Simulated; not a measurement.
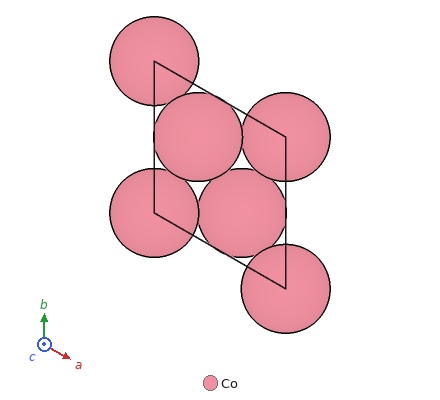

Co (R-3m, No. 166): the end point of a relaxation with DFT PBE, scalar-relativistic, plane waves, PAW; the starting structure was generated, so it need not be a known form of this composition.

```cif
data_structure
_symmetry_space_group_name_H-M 'P 1'
_symmetry_Int_Tables_number 1
_cell_length_a 2.4458
_cell_length_b 2.4458
_cell_length_c 23.8925
_cell_angle_alpha 90.000
_cell_angle_beta 90.000
_cell_angle_gamma 120.000
_cell_volume 123.78
loop_
_atom_site_label
_atom_site_type_symbol
_atom_site_fract_x
_atom_site_fract_y
_atom_site_fract_z
_atom_site_occupancy
Co1 Co 0.00000 0.00000 0.87514 1
Co2 Co 0.33333 0.66667 0.79152 1
Co3 Co 0.00000 0.00000 0.70833 1
Co4 Co 0.33333 0.66667 0.95833 1
Co5 Co 0.66667 0.33333 0.20848 1
Co6 Co 0.00000 0.00000 0.12486 1
Co7 Co 0.66667 0.33333 0.04167 1
Co8 Co 0.00000 0.00000 0.29167 1
Co9 Co 0.33333 0.66667 0.54181 1
Co10 Co 0.66667 0.33333 0.45819 1
Co11 Co 0.33333 0.66667 0.37500 1
Co12 Co 0.66667 0.33333 0.62500 1
```

Question: What will a dark-field STEM-like image along [001] show? Simulated incoherent Z contrast: every atom adds Z^1.7 spread by a probe of 0.71 Å full width; channelling and multiple scattering are left out. The probe carries 25 % of its weight in a tail 2.5 times as wide. A slight drift and the speckle of an amorphous layer were added.

Answer: The columns repeat on a hexagonal net with a repeat of 1.41 Å (plane group p6mm). All columns are alike (Co). The shortest distance between visible columns is 1.41 Å in projection. Along the beam the structure repeats every 23.89 Å (by the cell; the image doesn't show it).

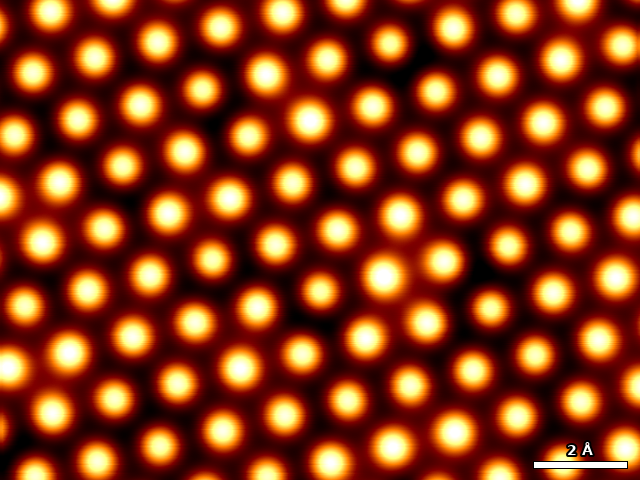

The simulated image.

The PBE cell relaxation behind this (4 atoms in its input) took 88 s on 4 threads (processor not recorded). The program was a development build.
